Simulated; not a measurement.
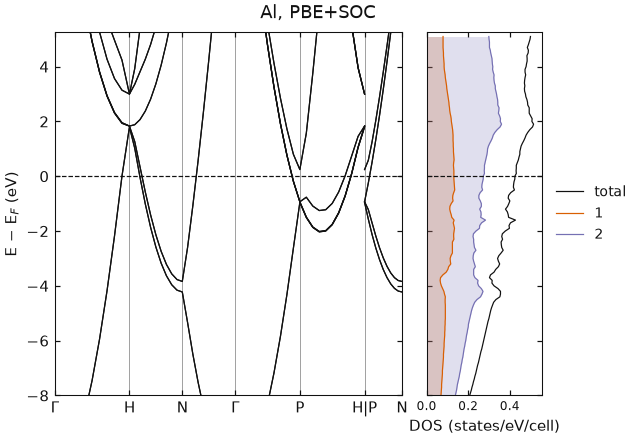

Band structure and density of states. Energies are counted from the Fermi level. The partial curves are projected on Löwdin-orthogonalised atomic shells.

The material is Al, space group Im-3m (No. 229), 1 atom in the cell, bcc type.

Computed with an electronic-structure code: DFT PBE, spin-orbit coupling, plane waves, PAW, 18×18×18 k mesh, 420 eV cutoff, Gaussian smearing of 0.05 eV.

Question: The numbered curves are projections. Which is which? The candidates: Al 3p, Al 3s.

Answer: 1 is Al 3s; 2 is Al 3p.

Question: Does this material conduct, going by its bands?

Answer: A metal: 6 spinor bands cross the Fermi level along this path (the two partners of a degenerate pair count as two).

Cost: the PBE single point with spin-orbit coupling behind this took 5.8 s of wall time on 4 threads (processor not recorded). The program was a development build.
